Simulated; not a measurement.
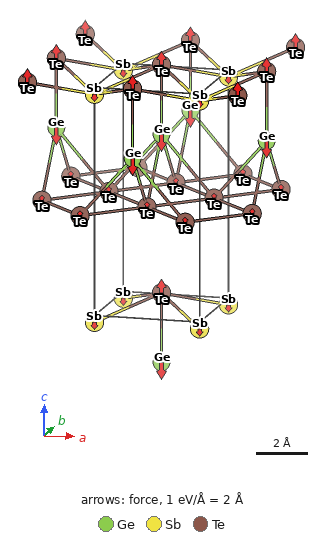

Starting geometry of solid GeSbTe3 (a generated structure, set up in P4mm) with the computed forces as red arrows. The picture is a ball-and-stick view of the cell of the calculation, seen slightly off an axis.

The calculation used DFT PBE, scalar-relativistic, plane waves, PAW. Set-up: plane-wave cutoff 420 eV; k-point mesh 10 × 10 × 4; occupations gaussian; smearing width 0.1 eV; no spin polarisation; cell and atoms relaxed; force threshold 0.01 eV/Å; at most 80 steps.

Is this structure relaxed? If not, where do the atoms go?

Answer. It isn't relaxed: the largest force vector, on the Ge atom, is 0.36 eV/Å. The atoms end up moving mostly along the starting forces (cosine between the two patterns 0.97). The atom that moves furthest relative to the cell is the Ge atom (0.11 Å along −c). By element the largest moves are Ge 0.11 Å, Te 0.08 Å, Sb 0.01 Å. The drawn cell changes as follows: a = b 4.308 → 4.299 Å (−0.2 %), c 9.255 → 9.059 Å (−2.1 %); the volume changes by −2.5 %. Some distances before and after: Ge–Te 3.269 → 3.126 Å, Ge–Te 2.817 → 2.951 Å, Sb–Te 3.158 → 3.173 Å, Te–Te 3.046 → 3.040 Å. Among the angles between lasting bonds that change: Sb–Te–Sb 149.3° → 146.7°, Te–Sb–Te 149.3° → 146.7°. The space group stays P4mm (No. 99). After 6 accepted moves (7 points after the start) the energy has fallen by 42.5 meV per cell of the calculation. Largest force component: 0.36 eV/Å at the start, 0.0089 eV/Å at the end. The pressure goes from −0.30 to 0.01 GPa. At 1 point the geometry stayed and the basis and grid were re-selected for the new cell (energy shift of 0.6 meV per cell of the calculation at most each time). The run took 8.3 min on 1 thread of Intel(R) Xeon(R) Processor @ 2.70GHz, on a shared host, peak memory 0.68 GiB.
